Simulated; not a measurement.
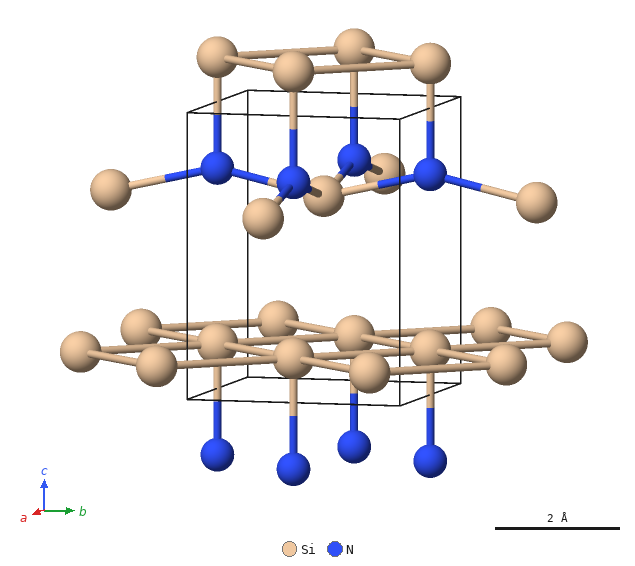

Drawn in the ball-and-stick manner and seen slightly off an axis. Atoms at the boundary of the conventional unit cell (the box) are drawn once for each face, edge or corner they touch. Atoms just outside the outline that bond to atoms inside are added. Cell: a = 3.60 Å, b = 3.60 Å, c = 4.68 Å, α = 90.00°, β = 90.00°, γ = 90.00°.

The structure comes from a random cell made by a generator, so it need not be a real form of the compound. Earlier steps of the study, as a rule a relaxation of our own, may have changed the cell and positions, so they can lie some per cent off the listed ones. It was the input of a calculation with the program.

> In words:

Chemical formula Si3N2. The atoms follow space group P4mm (No. 99); the Bravais lattice is primitive tetragonal. Atoms per cell: 5 (3 Si, 2 N). The sticks give these coordination numbers: Si 4 to 5 (mean 4.7) and N 3.

Electronic-structure method: DFT PBE, scalar-relativistic, plane waves, PAW. Parameters: an energy cutoff of 420 eV, Brillouin-zone sampling on a 10×10×8 mesh, Gaussian smearing of 0.1 eV, no spin polarisation.

> Predict the gap.

No gap: in this calculation bands cross the Fermi level.

> Predict the Bader charges.

Si +0.66 to +2.63 e; N -1.98 e.

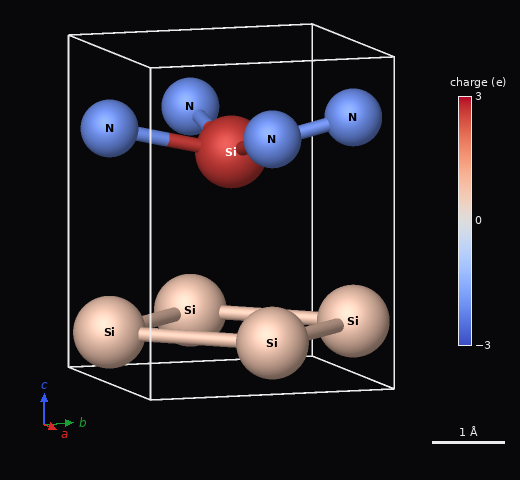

The atoms coloured by those charges. The run's cell of 5 atoms is drawn.

> Is this an equilibrium geometry for the method given?

Yes. All forces vanish to within 0.01 eV/Å. The pressure is 0.0 GPa, close to zero.

The PBE single point behind this (5 atoms in its input) took 2.7 min of wall time on one thread of Intel Xeon at 2.5 GHz (Skylake/Cascade Lake), with a peak memory of 0.45 GiB. The command was `dft run input.yaml --threads 1 --pin off --max-ram 2560MiB --backend cpu --events-out ev --progress --plain --runs-dir out`. The host was shared, so the time is rough. The program was a development build.
